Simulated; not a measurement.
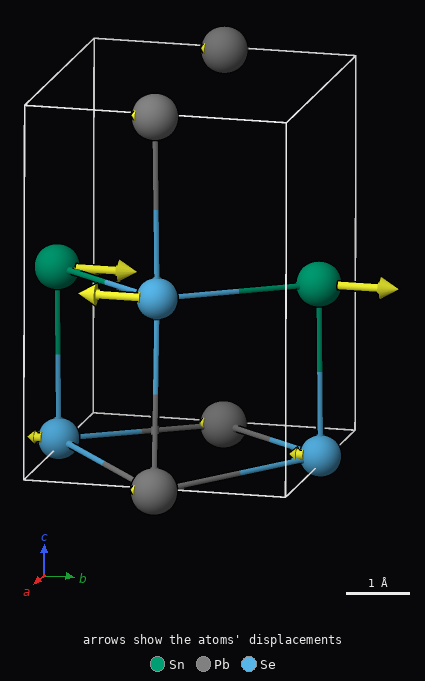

One vibrational mode of solid SnPbSe₂ (a generated structure) at the zone centre. The yellow arrows give the relative displacements of the atoms. Style: ball-and-stick. Shown: the cell of the calculation, slightly off an axis.

Level of theory: DFT PBE, scalar-relativistic, plane waves, PAW. (plane-wave cutoff 420 eV; k-point mesh 8 × 8 × 6; occupations gaussian; smearing width 0.01 eV; no spin polarisation)

Frequencies are those without the non-analytic (LO–TO) term.

Give the symmetry, activity and frequency of this mode.

Answer. This is the A″ mode at 44 cm⁻¹, optical level 3 of 9, counted from below, infrared- and Raman-active by symmetry. The Se (1b) and Se (1a) and Pb sublattices move against the Sn sublattice, along b; the kinetic energy is shared as Sn 58 %, Se 41 %, Pb 1 %.

Cost: the PBE phonon run behind this took 21 min of wall time on one thread of Intel Xeon 6975P-C (Granite Rapids), with a peak memory of 1.7 GiB. The host was shared, so the time is rough. The program was a development build.
